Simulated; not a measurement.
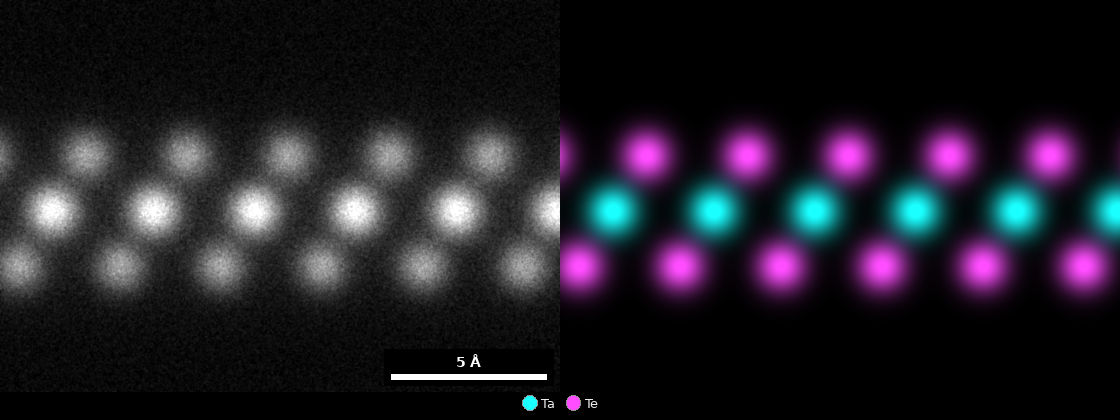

Cross-section of a sheet of composition TaTe2, seen along a direction in its plane, the normal pointing up. The image is simulated as a sum over atoms of Z^1.8, blurred by a 1.20 Å probe (no channelling). The probe carries 25 % of its weight in a tail 2.5 times as wide. The display is stretched by a gamma of 0.8; percentages refer to the linear signal. Shot noise was added. Model: the end point of a relaxation in a fixed cell with DFT PBE+D3(BJ), scalar-relativistic, plane waves, PAW; the starting structure was generated, so it need not be a known form of this composition. The right panel is a simulated map of the elements in the same area (atoms counted along the beam, one colour per element).

How many atomic planes does the slab have, and what do they hold from top to bottom?

3 planes (atoms within 0.35 Å in height count as one plane):

| plane | content | depth below the top plane (Å) |
| --- | --- | --- |
| 1 | Te | 0.0 |
| 2 | Ta | 1.8 |
| 3 | Te | 3.6 |

How thick is it, and how does it end on either side?

The outermost planes are 3.6 Å apart. The upper face ends in Te and the lower in Te, so the sequence of planes is the same from both sides.

Cost: the PBE+D3(BJ) relaxation behind this (3 atoms in its input) took 78 s of wall time on one thread (processor not recorded). The program was a development build.
